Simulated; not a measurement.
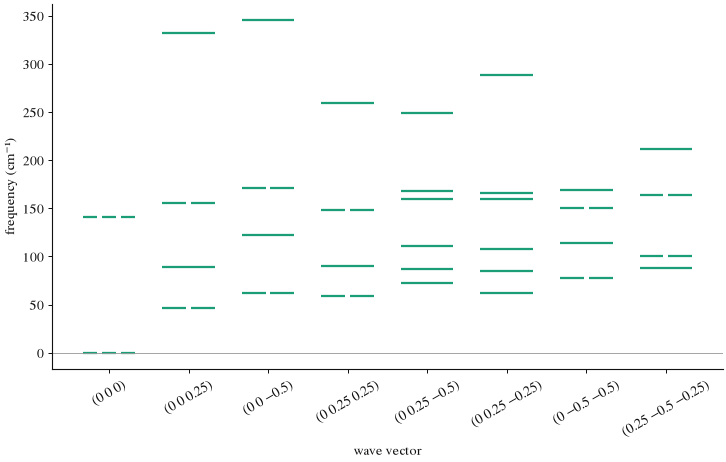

Computed with an electronic-structure code: harmonic phonon frequencies at the irreducible points of a q mesh with atoms at rest in the given cell, q in fractions of the reciprocal cell vectors, no long-range term at q = 0, imaginary frequencies are negative, the first points where there are many; plane waves with PAW datasets. Level: PBE, no spin polarisation.

```csv
setting,value
wave cutoff,420 eV
k mesh,8×8×8
occupations,fixed
pressure,0 GPa
phonon method,linear response
q mesh,4×4×4
```

Structure:
```
CELL_PARAMETERS angstrom
0.00000 2.75546 2.75546
2.75546 0.00000 2.75546
2.75546 2.75546 0.00000
ATOMIC_POSITIONS crystal
Li 0.50000 0.50000 0.50000
Br 0.00000 0.00000 0.00000
```

Figure. Phonon frequencies at several wave vectors (in fractions of the reciprocal vectors of the given cell) for LiBr, space group Fm-3m (No. 225) (cell built by us, not taken from a database). Imaginary frequencies are drawn as negative.

No frequency is imaginary, so the structure is stable to these displacements at the wave vectors computed. The highest mode among the wave vectors computed lies at 345.3 cm⁻¹, at (0 0 −0.5) (at the zone centre itself the field of polar modes is left out).

Run time: the PBE phonon run behind this took 2.8 min on one thread of Arm Neoverse V1, with a peak memory of 0.67 GiB. The command was `dft run input.yaml --threads 1 --pin off --max-ram 2560MiB --backend cpu --events-out ev --progress --plain --runs-dir out`. The host was shared, and the program was a development build.
